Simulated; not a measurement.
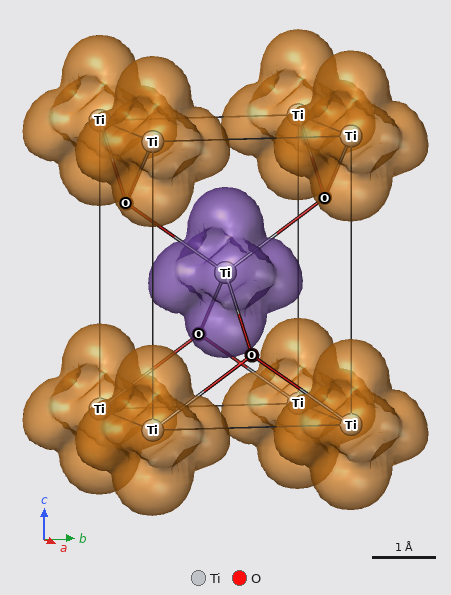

*TiO. Isosurfaces of the magnetisation density (up minus down) at +0.06 (orange) and −0.06 e/Å³ (purple), seen slightly off an axis. Sticks mark near contacts.*

Space group F-43m (the run itself found P-4m2); started from the zinc blende prototype, which need not be the ambient phase; computed pressure about 21 GPa in this cell; Hubbard U of 4 eV on Ti d only; the program warned that a lower state may break the symmetry; spin-polarised.

Level of theory: DFT r2SCAN+U, scalar-relativistic, plane waves, PAW.

In a PAW calculation such maps are meaningful between the atoms, not at the nuclei.

Which atoms carry the moments, and with what signs?

Answer. The largest spin moments sit on Ti: +1.1 μB and −1.1 μB in one cell of 4 atoms: antiferromagnetic in this solution, which needn't be the ground state, with some nearest magnetic neighbours parallel and some opposed. The cell of the calculation (4 atoms) carries 0.0 μB of net spin moment.

Time and hardware: the r2SCAN+U single point behind this (4 atoms in its input) took 4.1 min (wall time) on one thread of AMD EPYC 9R45 (Zen 5), with a peak memory of 1.5 GiB. The host was shared, so the time is rough. The program was a development build.
